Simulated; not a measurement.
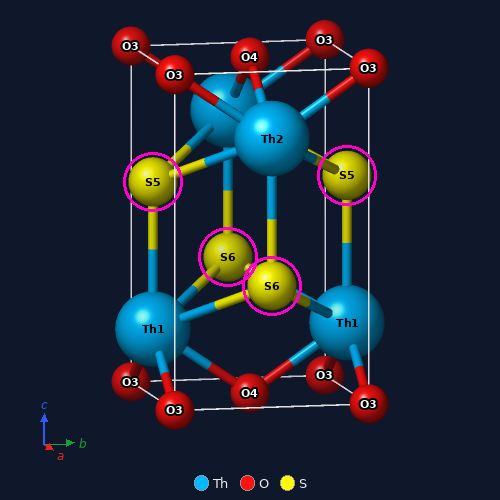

The system is ThSO (P4/nmm, No. 129; 6 atoms in the cell); the picture shows the reference structure. The energy is mapped over a free internal coordinate and the cell. The first coordinate is: shift of S5 along [0 0 1] of the conventional cell, Cartesian (0 0 1), its symmetry partners moved as symmetry demands (measured in the relaxed cell); the second: volume per atom at fixed shape. Nothing is relaxed (all other coordinates fixed). The scan uses an 11 × 11 grid. Points are written as (first, second). Energies: meV/atom, counted from the lowest grid point. All numbers below come from DFT PBE, scalar-relativistic, plane waves, PAW. Settings: cutoff 420 eV, k-mesh 8×8×4 in the order of the run's cell vectors, gaussian smearing 0.05 eV, no spin polarisation.

Its coordinates:

```
CELL_PARAMETERS angstrom
3.97770 0.00000 0.00000
0.00000 3.97770 0.00000
0.00000 0.00000 6.78811
ATOMIC_POSITIONS crystal
Th 0.50000 0.00000 0.19983
Th 0.00000 0.50000 0.80017
O 0.00000 0.00000 0.00000
O 0.50000 0.50000 0.00000
S 0.50000 0.00000 0.63809
S 0.00000 0.50000 0.36191
```

Range: shift of S5 along [0 0 1] of the conventional cell, Cartesian (0 0 1), its symmetry partners moved as symmetry demands (measured in the relaxed cell) from −0.15 to 0.15 Å; volume per atom at fixed shape from 16.778 to 20.520 Å³.

> Predict the map.

The lowest grid point is at (0.00 Å, 17.900 Å³). No other kind of well shows on this grid. The highest grid point, (−0.15 Å, 20.520 Å³), lies 167 meV/atom above the lowest. Round the minimum the two coordinates are nearly uncoupled. The gap on the k-mesh is 1.1 eV at the lowest point and runs from 0.7 to 1.4 eV over the map.

| second ↓, first → | −0.15 | −0.12 | −0.09 | −0.06 | −0.03 | 0.00 | 0.03 | 0.06 | 0.09 | 0.12 | 0.15 |
| --- | --- | --- | --- | --- | --- | --- | --- | --- | --- | --- | --- |
| 20.520 | 167 | 157 | 149 | 143 | 139 | 138 | 138 | 140 | 143 | 149 | 156 |
| 20.146 | 135 | 124 | 116 | 110 | 106 | 104 | 105 | 107 | 111 | 116 | 124 |
| 19.771 | 106 | 95 | 87 | 80 | 77 | 75 | 75 | 78 | 82 | 88 | 96 |
| 19.397 | 81 | 70 | 61 | 55 | 51 | 50 | 50 | 53 | 57 | 64 | 72 |
| 19.023 | 61 | 50 | 41 | 34 | 30 | 29 | 30 | 32 | 37 | 44 | 53 |
| 18.649 | 47 | 34 | 25 | 19 | 15 | 13 | 14 | 17 | 23 | 30 | 39 |
| 18.275 | 37 | 25 | 15 | 9 | 5 | 3 | 5 | 8 | 14 | 22 | 32 |
| 17.900 | 35 | 22 | 12 | 5 | 1 | 0 | 1 | 5 | 11 | 20 | 30 |
| 17.526 | 39 | 26 | 16 | 9 | 5 | 4 | 5 | 9 | 16 | 25 | 36 |
| 17.152 | 52 | 38 | 27 | 20 | 16 | 15 | 17 | 22 | 29 | 38 | 50 |
| 16.778 | 73 | 59 | 48 | 41 | 37 | 36 | 38 | 43 | 50 | 61 | 73 |

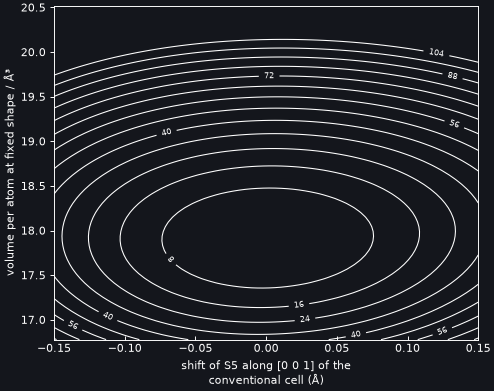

In the figure: contour lines labelled in meV/atom (none above 104). Between grid points the surface is interpolated.

The whole map (121 points run) took 5.9 min on 4 threads of Arm Neoverse V1, on a shared host.
